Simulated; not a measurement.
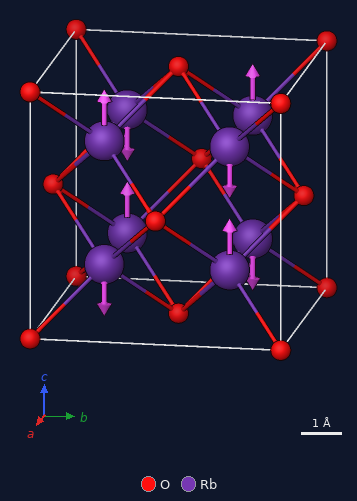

The lowest optical mode of a crystal of Rb2O (a generated structure) at a fixed volume, space group Fm-3m (No. 225), at the zone centre. Displacements are drawn as pink arrows; their common scale and sign are arbitrary. A ball-and-stick model of the conventional cell (4 times the calculation's cell), seen slightly off an axis. Lengths and directions refer to the drawn axes.

Method: DFT LDA, scalar-relativistic, plane waves, PAW. (plane-wave cutoff 420 eV; k-point mesh 8 × 8 × 8; occupations fixed; no spin polarisation)

Frequencies are those without the non-analytic (LO–TO) term.

Is this crystal at a minimum with respect to the drawn distortion?

Answer. Yes: this softest mode has a real frequency, and so have all others here. That speaks for this wave vector alone: the rest of the zone wasn't checked in this run. This is the T₂g mode (triply degenerate; one member of the set is drawn) at 126 cm⁻¹, the lowest optical level, Raman-active by symmetry. The O atoms stay at rest; all motion is along c; atoms of one kind move against one another, with no net shift of their sublattice.

Timing: the LDA phonon run behind this took 2.3 min of wall time on one thread (processor not recorded). Launch command: `dft run input.yaml --threads 1 --pin off --max-ram 1228MiB --backend cpu --events-out ev --progress --plain --runs-dir out`. The program was a development build.
